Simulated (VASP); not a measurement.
# Geometry relaxation, with input and output: NaF

- system: NaF (Pm-3m, 2 atoms in the cell)
- method: DFT, plane waves, PAW, settings varied from a PBE run (VASP 6.6.1)

The structure was built on a prototype by a generator.

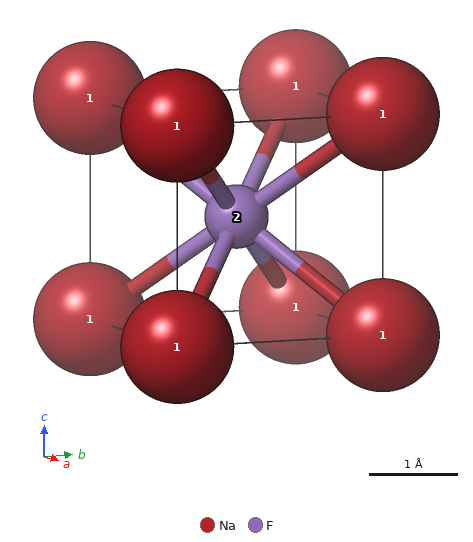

*The structure as given in the input (ball-and-stick view of the cell of the calculation, seen slightly off an axis; atoms are numbered from 1 in the order of the input). An atom can appear more than once, as a periodic image.*

Near neighbours in the periodic cell (some may lie outside the picture): Na has 8 F at 2.21 Å; F has 8 Na at 2.21 Å.

**Key numbers**

```tsv
quantity	value
outcome	converged
space group (tolerance 0.01 Å)	Pm-3m (221)
electrons treated	14
free energy	−8.1816 eV
Fermi energy	−0.800 eV
pressure	0.06 GPa
final volume	22.73 Å³
largest force (length of the vector) at the end	under 0.001 eV/Å
final cell	a = 2.833 Å, b = 2.833 Å, c = 2.833 Å, α = 90.00°, β = 90.00°, γ = 90.00°
hardware	1 CPU thread, shared host
wall time	40 s
peak memory	0.14 GiB
```

**Notes**

Settings noted for this run: GGA = AM; METAGGA = null; ALGO = Conjugate; ISMEAR = -4; SIGMA = 0.5; NELM = 82. The volume changed by more than 5 % on the plane waves of the start, so the result carries a basis error; a second relaxation from the end is advised.

**INCAR**
```
ENCUT = 600.000000
EDIFF = 1.00e-07
EDIFFG = -5.00e-03
PREC = Accurate
IBRION = 2
ISIF = 3
NBANDS = 14
NSW = 40
LASPH = .TRUE.
LCHARG = .FALSE.
LWAVE = .FALSE.
LREAL = .FALSE.
GGA = AM
ALGO = Conjugate
ISMEAR = -4
SIGMA = 0.5
NELM = 82
```

**KPOINTS**
```
KPOINTS created by Atomic Simulation Environment
0
Gamma
10 10 10
0 0 0
```

**POSCAR**
```
Na F
 1.0000000000000000
     2.5515591002000000    0.0000000000000000    0.0000000000000000
     0.0000000000000000    2.5515591002000000    0.0000000000000000
     0.0000000000000000    0.0000000000000000    2.5515591002000000
 Na  F
   1   1
Cartesian
  0.0000000000000000  0.0000000000000000  0.0000000000000000
  1.2757795501000000  1.2757795501000000  1.2757795501000000
```

Launched with:
```bash
mpirun -np 1 vasp_std
```

**OSZICAR**
```
N       E                     dE             d eps       ncg     rms           ort
DAV:   1     0.108313290660E+03    0.10831E+03   -0.91485E+03   784   0.174E+03
DAV:   2    -0.392749847979E+01   -0.11224E+03   -0.10594E+03   784   0.376E+02
DAV:   3    -0.846653554473E+01   -0.45390E+01   -0.45320E+01   784   0.669E+01
DAV:   4    -0.849381094645E+01   -0.27275E-01   -0.27274E-01   784   0.541E+00
DAV:   5    -0.849399395086E+01   -0.18300E-03   -0.18300E-03   784   0.443E-01
SDA:   6    -0.657201631227E+01    0.19220E+01   -0.18300E-03   784   0.374E+01   0.000E+00
CGA:   7    -0.757889821465E+01   -0.10069E+01   -0.10131E+01   784   0.251E+00  -0.633E-01
CGA:   8    -0.766479584668E+01   -0.85898E-01   -0.86010E-01   784   0.714E-01  -0.928E-03
CGA:   9    -0.768542885151E+01   -0.20633E-01   -0.20614E-01   784   0.924E-02   0.222E-03
CGA:  10    -0.768822296742E+01   -0.27941E-02   -0.27937E-02   784   0.664E-03   0.509E-05
CGA:  11    -0.768843167143E+01   -0.20870E-03   -0.20853E-03   784   0.556E-04   0.201E-05
CGA:  12    -0.768844921098E+01   -0.17540E-04   -0.17423E-04   784   0.836E-05   0.165E-05
CGA:  13    -0.768845236790E+01   -0.31569E-05   -0.32174E-05   784   0.148E-05  -0.515E-06
CGA:  14    -0.768845290832E+01   -0.54042E-06   -0.53565E-06   784   0.186E-06   0.289E-07
CGA:  15    -0.768845298965E+01   -0.81335E-07   -0.83885E-07   784   0.284E-07  -0.174E-07
   1 F= -.76884530E+01 E0= -.76884530E+01  d E =-.768845E+01
       N       E                     dE             d eps       ncg     rms           ort
SDA:   1    -0.821304167728E-01    0.76063E+01    0.00000E+00   784   0.465E+02   0.000E+00
CGA:   2    -0.574606722587E+01   -0.56639E+01   -0.61706E+01   784   0.423E+01  -0.264E+01
CGA:   3    -0.777879897588E+01   -0.20327E+01   -0.20083E+01   784   0.126E+01   0.111E+00
CGA:   4    -0.812933539540E+01   -0.35054E+00   -0.34697E+00   784   0.654E-01  -0.217E-01
CGA:   5    -0.815431817465E+01   -0.24983E-01   -0.24964E-01   784   0.143E-01   0.139E-03
CGA:   6    -0.815862929912E+01   -0.43111E-02   -0.43106E-02   784   0.196E-02   0.213E-05
CGA:   7    -0.815929492846E+01   -0.66563E-03   -0.66478E-03   784   0.381E-03   0.317E-04
CGA:   8    -0.815944938361E+01   -0.15446E-03   -0.15369E-03   784   0.314E-04   0.664E-05
CGA:   9    -0.815946072582E+01   -0.11342E-04   -0.11332E-04   784   0.491E-05   0.127E-06
CGA:  10    -0.815946214745E+01   -0.14216E-05   -0.14457E-05   784   0.767E-06   0.631E-06
CGA:  11    -0.815946248671E+01   -0.33926E-06   -0.32927E-06   784   0.186E-06   0.144E-06
SDA:  12    -0.815946259634E+01   -0.10963E-06   -0.11511E-06   784   0.920E-07  -0.490E-07
SDA:  13    -0.815946260525E+01   -0.89024E-08   -0.15225E-07   784   0.150E-07   0.340E-07
   2 F= -.81594626E+01 E0= -.81594626E+01  d E =-.471010E+00
       N       E                     dE             d eps       ncg     rms           ort
SDA:   1    -0.782348201743E+01    0.33598E+00    0.00000E+00   784   0.143E+01   0.000E+00
CGA:   2    -0.805666570616E+01   -0.23318E+00   -0.23498E+00   784   0.213E+00  -0.338E-02
CGA:   3    -0.817172536348E+01   -0.11506E+00   -0.11601E+00   784   0.282E-01  -0.401E-02
CGA:   4    -0.817834385589E+01   -0.66185E-02   -0.66162E-02   784   0.315E-02  -0.202E-05
CGA:   5    -0.817944853268E+01   -0.11047E-02   -0.11043E-02   784   0.896E-03   0.996E-05
CGA:   6    -0.817971744829E+01   -0.26892E-03   -0.26882E-03   784   0.120E-03  -0.401E-05
CGA:   7    -0.817976288979E+01   -0.45442E-04   -0.45494E-04   784   0.182E-04  -0.853E-06
CGA:   8    -0.817976903892E+01   -0.61491E-05   -0.61486E-05   784   0.234E-05   0.137E-07
CGA:   9    -0.817976983351E+01   -0.79459E-06   -0.79641E-06   784   0.364E-06  -0.127E-06
CGA:  10    -0.817976992076E+01   -0.87249E-07   -0.91819E-07   784   0.594E-07   0.762E-07
   3 F= -.81797699E+01 E0= -.81797699E+01  d E =-.491317E+00
       N       E                     dE             d eps       ncg     rms           ort
SDA:   1    -0.812464515057E+01    0.55125E-01    0.00000E+00   784   0.217E+00   0.000E+00
CGA:   2    -0.816176987842E+01   -0.37125E-01   -0.37245E-01   784   0.358E-01   0.197E-04
CGA:   3    -0.818044387393E+01   -0.18674E-01   -0.18716E-01   784   0.400E-02  -0.228E-03
CGA:   4    -0.818143254247E+01   -0.98867E-03   -0.98830E-03   784   0.473E-03  -0.429E-05
CGA:   5    -0.818159723194E+01   -0.16469E-03   -0.16457E-03   784   0.131E-03   0.395E-05
CGA:   6    -0.818163726289E+01   -0.40031E-04   -0.39997E-04   784   0.196E-04  -0.174E-05
CGA:   7    -0.818164464713E+01   -0.73842E-05   -0.74108E-05   784   0.256E-05  -0.421E-06
CGA:   8    -0.818164554556E+01   -0.89844E-06   -0.89913E-06   784   0.307E-06  -0.230E-07
CGA:   9    -0.818164565491E+01   -0.10934E-06   -0.11035E-06   784   0.492E-07  -0.291E-07
SDA:  10    -0.818164566134E+01   -0.64324E-08   -0.88293E-08   784   0.123E-07   0.178E-07
   4 F= -.81816457E+01 E0= -.81816457E+01  d E =-.493193E+00
```

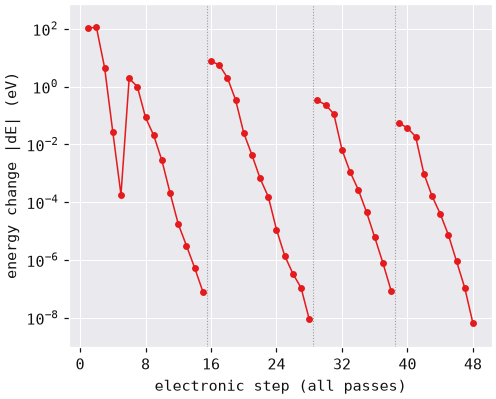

*Convergence of the self-consistent field: energy change |dE| against the electronic step. Each stretch between dotted lines is the SCF of one geometry step of a relaxation.*

The 4 ionic steps take 10 to 15 electronic steps each. The density is held fixed in the first few steps, and dE rises again when its update begins.

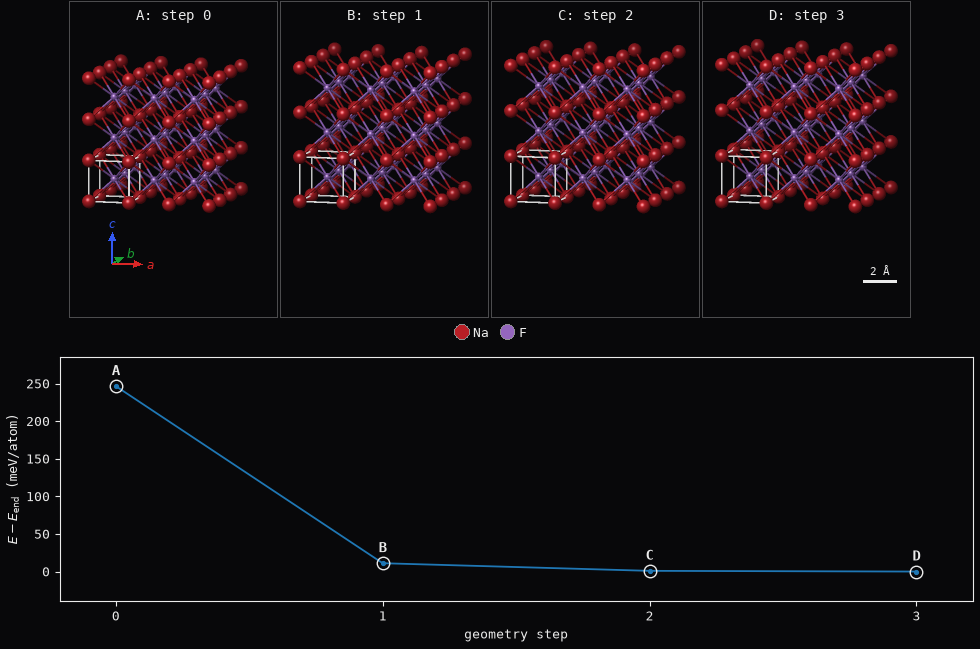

*Frames of the relaxation (ball-and-stick view of the cell of the calculation, repeated 3 × 3 × 3, seen slightly off an axis) above the curves, on which the letters mark them (steps are counted from 0).*

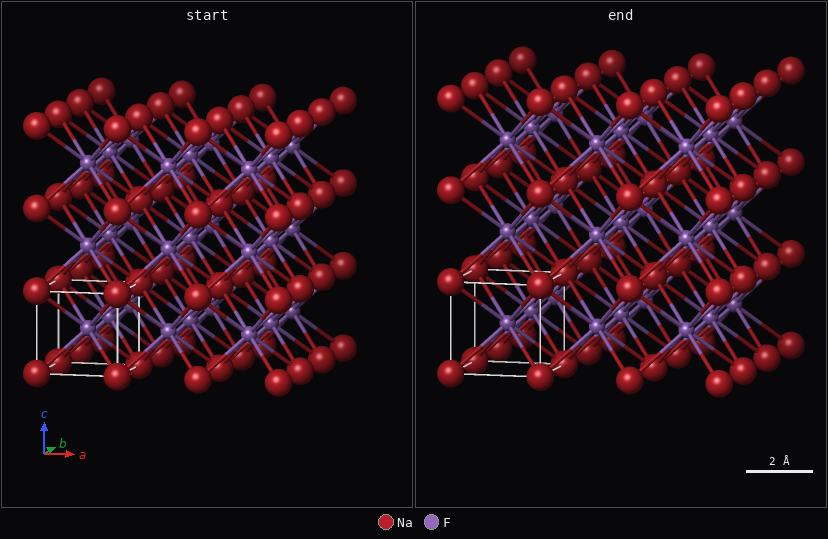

*Before (left) and after (right) the relaxation, at one scale (ball-and-stick view of the cell of the calculation, repeated 3 × 3 × 3, seen slightly off an axis).*

No atom moves by more than 0.005 Å relative to the cell. Cell: a = b = c 2.552 → 2.833 Å (+11.0 %). Volume +36.9 %. Among the contacts that change: Na1–F2 2.210 → 2.453 Å. The space group stays Pm-3m (No. 221). The energy falls by 247 meV per atom in 3 geometry steps. All forces vanish by symmetry, so only the cell relaxes. (Atoms are counted from 1 in the order of the input.)

**Parts of OUTCAR**
```
k-points           NKPTS =     56   k-points in BZ     NKDIM =     56   number of bands    NBANDS=     14

   NELECT =      14.0000    total number of electrons

   dimension x,y,z NGX =    20 NGY =   20 NGZ =   20
   dimension x,y,z NGXF=    40 NGYF=   40 NGZF=   40

  energy-cutoff  :      600.00
  volume of cell :       22.73
      direct lattice vectors                 reciprocal lattice vectors
     2.832869184 -0.000000000 -0.000000000     0.352999004  0.000000000  0.000000000
    -0.000000000  2.832869184 -0.000000000     0.000000000  0.352999004 -0.000000000
    -0.000000000  0.000000000  2.832869184     0.000000000  0.000000000  0.352999004

 k-points in reciprocal lattice and weights: KPOINTS created by Atomic Simulation Env
   0.00000000  0.00000000  0.00000000       0.001
   0.10000000  0.00000000  0.00000000       0.006
   0.20000000  0.00000000  0.00000000       0.006
   0.30000000  0.00000000  0.00000000       0.006
   0.40000000  0.00000000  0.00000000       0.006
   0.50000000  0.00000000  0.00000000       0.003
   0.10000000  0.10000000  0.00000000       0.012
   0.20000000  0.10000000  0.00000000       0.024
   0.30000000  0.10000000  0.00000000       0.024
   0.40000000  0.10000000  0.00000000       0.024
   0.50000000  0.10000000  0.00000000       0.012
   0.20000000  0.20000000  0.00000000       0.012
   0.30000000  0.20000000  0.00000000       0.024
   0.40000000  0.20000000  0.00000000       0.024
   0.50000000  0.20000000  0.00000000       0.012
   0.30000000  0.30000000  0.00000000       0.012
   0.40000000  0.30000000  0.00000000       0.024
   0.50000000  0.30000000  0.00000000       0.012
   0.40000000  0.40000000  0.00000000       0.012
   0.50000000  0.40000000  0.00000000       0.012
   0.50000000  0.50000000  0.00000000       0.003
   0.10000000  0.10000000  0.10000000       0.008
   0.20000000  0.10000000  0.10000000       0.024
   0.30000000  0.10000000  0.10000000       0.024
   0.40000000  0.10000000  0.10000000       0.024
   0.50000000  0.10000000  0.10000000       0.012
   0.20000000  0.20000000  0.10000000       0.024
   0.30000000  0.20000000  0.10000000       0.048
   0.40000000  0.20000000  0.10000000       0.048
   0.50000000  0.20000000  0.10000000       0.024
   0.30000000  0.30000000  0.10000000       0.024
   0.40000000  0.30000000  0.10000000       0.048
   0.50000000  0.30000000  0.10000000       0.024
   0.40000000  0.40000000  0.10000000       0.024
   0.50000000  0.40000000  0.10000000       0.024
   0.50000000  0.50000000  0.10000000       0.006
   0.20000000  0.20000000  0.20000000       0.008
   0.30000000  0.20000000  0.20000000       0.024
   0.40000000  0.20000000  0.20000000       0.024
   0.50000000  0.20000000  0.20000000       0.012
   0.30000000  0.30000000  0.20000000       0.024
   0.40000000  0.30000000  0.20000000       0.048
   0.50000000  0.30000000  0.20000000       0.024
   0.40000000  0.40000000  0.20000000       0.024
   0.50000000  0.40000000  0.20000000       0.024
   0.50000000  0.50000000  0.20000000       0.006
   0.30000000  0.30000000  0.30000000       0.008
   0.40000000  0.30000000  0.30000000       0.024
   0.50000000  0.30000000  0.30000000       0.012
   0.40000000  0.40000000  0.30000000       0.024
   0.50000000  0.40000000  0.30000000       0.024
   0.50000000  0.50000000  0.30000000       0.006
   0.40000000  0.40000000  0.40000000       0.008
   0.50000000  0.40000000  0.40000000       0.012
   0.50000000  0.50000000  0.40000000       0.006
   0.50000000  0.50000000  0.50000000       0.001

 E-fermi :  -0.8002

 k-point     1 :       0.0000    0.0000    0.0000
  band No.  band energies     occupation
      1     -20.8396      2.00000
      2     -20.8396      2.00000
      3     -20.8396      2.00000
      4     -20.4362      2.00000
      5      -1.1728      2.00000
      6      -1.1728      2.00000
      7      -1.1728      2.00000
      8       5.0484      0.00000
      9      14.7134      0.00000
     10      14.7134      0.00000
     11      22.5131      0.00000
     12      22.5131      0.00000
     13      22.5131      0.00000
     14      29.8880      0.00000

 k-point     2 :       0.1000    0.0000    0.0000
  band No.  band energies     occupation
      1     -20.9566      2.00000
      2     -20.8371      2.00000
      3     -20.8371      2.00000
      4     -20.3144      2.00000
      5      -1.4426      2.00000
      6      -1.1615      2.00000
      7      -1.1615      2.00000
      8       5.3821      0.00000
      9      14.5382      0.00000
     10      14.8984      0.00000
     11      22.4820      0.00000
     12      22.4820      0.00000
     13      22.8105      0.00000
     14      28.8331      0.00000

 k-point     3 :       0.2000    0.0000    0.0000
  band No.  band energies     occupation
      1     -21.1481      2.00000
      2     -20.8304      2.00000
      3     -20.8304      2.00000
      4     -20.1029      2.00000
      5      -2.0664      2.00000
      6      -1.1306      2.00000
      7      -1.1306      2.00000
      8       6.2384      0.00000
      9      13.9538      0.00000
     10      15.4528      0.00000
     11      22.4082      0.00000
     12      22.4082      0.00000
     13      23.8172      0.00000
     14      26.6723      0.00000

 k-point     4 :       0.3000    0.0000    0.0000
  band No.  band energies     occupation
      1     -21.3160      2.00000
      2     -20.8220      2.00000
      3     -20.8220      2.00000
      4     -19.9071      2.00000
      5      -2.7306      2.00000
      6      -1.0919      2.00000
      7      -1.0919      2.00000
      8       7.3902      0.00000
      9      12.9544      0.00000
     10      16.3727      0.00000
     11      22.3109      0.00000
     12      22.3110      0.00000
     13      23.9046      0.00000
     14      25.8850      0.00000

 k-point     5 :       0.4000    0.0000    0.0000
  band No.  band energies     occupation
      1     -21.4282      2.00000
      2     -20.8152      2.00000
      3     -20.8152      2.00000
      4     -19.7710      2.00000
      5      -3.2116      2.00000
      6      -1.0602      2.00000
      7      -1.0602      2.00000
      8       8.6852      0.00000
      9      11.6938      0.00000
     10      17.6382      0.00000
     11      21.5277      0.00000
     12      22.2235      0.00000
     13      22.2238      0.00000
     14      25.0760      0.00000

 [... the levels of 50 k-points are left out ...]

 k-point    56 :       0.5000    0.5000    0.5000
  band No.  band energies     occupation
      1     -21.0087      2.00000
      2     -21.0087      2.00000
      3     -21.0087      2.00000
      4     -19.7127      2.00000
      5      -2.4212      2.00000
      6      -2.4212      2.00000
      7      -2.4212      2.00000
      8      13.2543      0.00000
      9      13.2543      0.00000
     10      13.2543      0.00000
     11      18.1293      0.00000
     12      18.1293      0.00000
     13      18.1293      0.00000
     14      21.8349      0.00000

  Total        0.0083667      0.0083667      0.0083667     -0.0000000     -0.0000000      0.0000000
  in kB        0.5896355      0.5896355      0.5896355     -0.0000000     -0.0000000      0.0000000
  external PRESSURE =       0.5896355 kB  Pullay stress =       0.0000000 kB

 POSITION                                       TOTAL-FORCE (eV/Angst)
 -----------------------------------------------------------------------------------
      0.00000      0.00000      0.00000         0.000000     -0.000000      0.000000
      1.41643      1.41643      1.41643        -0.000000      0.000000      0.000000
 -----------------------------------------------------------------------------------
    total drift:                                0.000000      0.000000      0.000000

  FREE ENERGIE OF THE ION-ELECTRON SYSTEM (eV)
  ---------------------------------------------------
  free  energy   TOTEN  =        -8.1816456613 eV

  energy  without entropy=       -8.1816456613  energy(sigma->0) =       -8.18164566
```

**CONTCAR**
```
Na F
   1.00000000000000
     2.8328691836036626   -0.0000000000000000   -0.0000000000000000
    -0.0000000000000000    2.8328691836036626   -0.0000000000000000
    -0.0000000000000000    0.0000000000000000    2.8328691836036626
  Na              F
     1     1
Direct
     0.0000000000000000    0.0000000000000000    0.0000000000000000
     0.5000000000000000    0.5000000000000000    0.5000000000000000

  0.00000000E+00  0.00000000E+00  0.00000000E+00
  0.00000000E+00  0.00000000E+00  0.00000000E+00
```

**Trajectory as extended XYZ (Å, eV, eV/Å), 4 frames, from step=None to step=None**
```
2
Lattice="2.5516 0.0000 0.0000 0.0000 2.5516 0.0000 0.0000 0.0000 2.5516" Properties=species:S:1:pos:R:3:forces:R:3 step=None energy=-7.68845
Na    0.0000    0.0000    0.0000    0.0000   0.0000   0.0000
F     1.2758    1.2758    1.2758    0.0000   0.0000   0.0000
2
Lattice="2.7670 -0.0000 -0.0000 -0.0000 2.7670 -0.0000 -0.0000 0.0000 2.7670" Properties=species:S:1:pos:R:3:forces:R:3 step=None energy=-8.15946
Na    0.0000    0.0000    0.0000    0.0000   0.0000   0.0000
F     1.3835    1.3835    1.3835    0.0000   0.0000   0.0000
2
Lattice="2.8140 -0.0000 -0.0000 -0.0000 2.8140 -0.0000 -0.0000 0.0000 2.8140" Properties=species:S:1:pos:R:3:forces:R:3 step=None energy=-8.17977
Na    0.0000    0.0000    0.0000    0.0000   0.0000   0.0000
F     1.4070    1.4070    1.4070    0.0000   0.0000   0.0000
2
Lattice="2.8329 -0.0000 -0.0000 -0.0000 2.8329 -0.0000 -0.0000 0.0000 2.8329" Properties=species:S:1:pos:R:3:forces:R:3 step=None energy=-8.18165
Na    0.0000    0.0000    0.0000    0.0000   0.0000   0.0000
F     1.4164    1.4164    1.4164    0.0000   0.0000   0.0000
```

Hardware used: one MPI rank of Intel Xeon Platinum 8488C. The machine was shared with other jobs.
